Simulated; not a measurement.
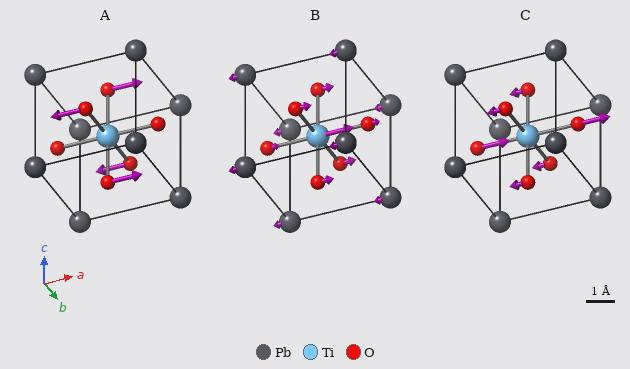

Modes of solid TiPbO$_{3}$ (a generated structure) at a fixed volume, space group Pm-3m (No. 221), at the zone centre (one member of each degenerate set). The purple arrows are the displacements of the atoms (eigenvector over the root of the mass), of arbitrary overall length and sign. A ball-and-stick model of the cell of the calculation, seen from a free direction. Only the shorter bonds are drawn.

The calculation used DFT PBE+D3(BJ), scalar-relativistic, plane waves, PAW.

Frequencies are those without the non-analytic (LO–TO) term.

Q: Give the symmetry species and the selection rules of each.

A: A is T₂u, silent by symmetry (neither infrared- nor Raman-active) (233 cm⁻¹). B is T₁u, infrared-active by symmetry (100 cm⁻¹). C is T₁u, infrared-active by symmetry (478 cm⁻¹). The crystal has a centre of inversion, so no mode is both.

Time and hardware: the PBE+D3(BJ) phonon run behind this needed 59 s of wall time on 2 threads of Intel Xeon 6975P-C (Granite Rapids), with a peak memory of 1.4 GiB. The host was shared with other jobs. The program was a development build.
